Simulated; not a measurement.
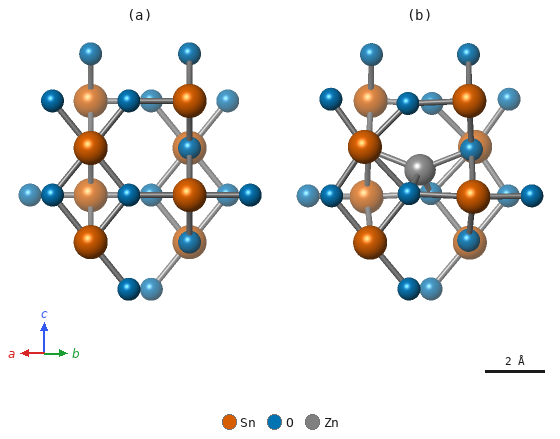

Left: perfect SnO2. Right: the same region with one point defect, after relaxing the atoms in a supercell of 72 sites. The picture is a ball-and-stick view of the atoms within 4.6 Å of one point, in a slice 3.4 Å thick across the line of sight, seen along [110].

Level of theory: DFT, PBEsol, PAW, plane waves. Set-up: plane-wave cutoff 420 eV; k-point mesh 1 × 1 × 1; mesh shifted by (0.25, 0.25, 0.25); no spin polarisation. Fermi-Dirac smearing of 0.01 eV. A uniform background neutralises the charged cell. The axes drawn are those of the host's conventional cell.

**Which defect is it?**

An extra zinc atom is put between the host's atoms (an interstitial).

The charge state of the cell is +2.

**How does the lattice respond?**

The Zn atom starts at a place that has, in the undisturbed host, about 4 O at 1.90 to 1.91 Å around it and ends with 4 O at 1.92 to 1.94 Å. Of the host's atoms, a tin atom moves furthest from its site, by 0.24 Å.

Limits of the set-up: the cell is charged, on a uniform background, and energies carry no finite-size correction.

The PBEsol relaxation behind this (73 atoms in its input) needed 7.9 s (wall time) on one NVIDIA GB300 GPU, with 8 threads of Arm Neoverse V2. Command: `dft run in.yaml --threads 8 --pin off --max-ram 118750MiB --runs-dir r --events-out ev --progress --plain --backend cuda --devices 0,`. The machine was shared, so the time is rough. The program was a development build.
